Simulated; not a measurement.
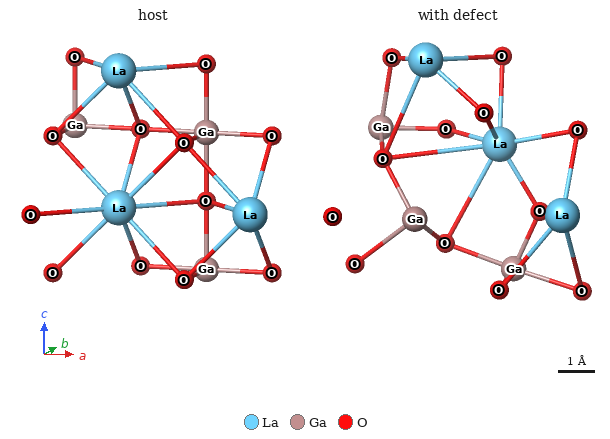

Left: perfect LaGaO3. Right: the same region with a pair of point defects, after relaxing the atoms in a supercell of 40 sites. A ball-and-stick model of the atoms within 4.9 Å of one point, in a slice 3.4 Å thick across the line of sight, seen slightly off an axis.

Method: DFT, PBEsol, PAW, plane waves. Settings: plane-wave cutoff 420 eV; k-point mesh 1 × 1 × 1; mesh shifted by (0.25, 0.25, 0.25); no spin polarisation. Fermi-Dirac smearing of 0.01 eV. The axes drawn are those of the host's conventional cell.

Q: What kind of defect was made?

A: A gallium atom is replaced by lanthanum and a lanthanum atom is replaced by gallium, the two sites 3.3 Å apart.

The charge state of the cell is 0.

Q: What does the relaxation do around it?

A: In the host the Ga atom has 6 O at 1.93 Å; the La atom ends with 6 O at 2.18 to 2.47 Å. In the host the La atom has 12 O at 2.73 Å; the Ga atom ends with 5 O at 1.94 to 2.31 Å. Of the host's atoms, an oxygen atom moves furthest from its site, by 0.96 Å. The La atom itself moves about 0.51 Å from where it was put, the exact value depending on how a shift of the host is counted. The Ga atom itself moves about 0.42 Å from where it was put, the exact value depending on how a shift of the host is counted.

Limits of the set-up: the periodic images lie only 7.7 Å apart, so the values are limited by the cell's size.

Cost: the PBEsol relaxation behind this (40 atoms in its input) took 65 s of wall time on 8 threads of Arm Neoverse V2. Launch command: `dft run in.yaml --threads 8 --pin off --max-ram 13300MiB --runs-dir r --events-out ev --progress --plain`. The machine was shared, so the time is rough. The program was a development build.
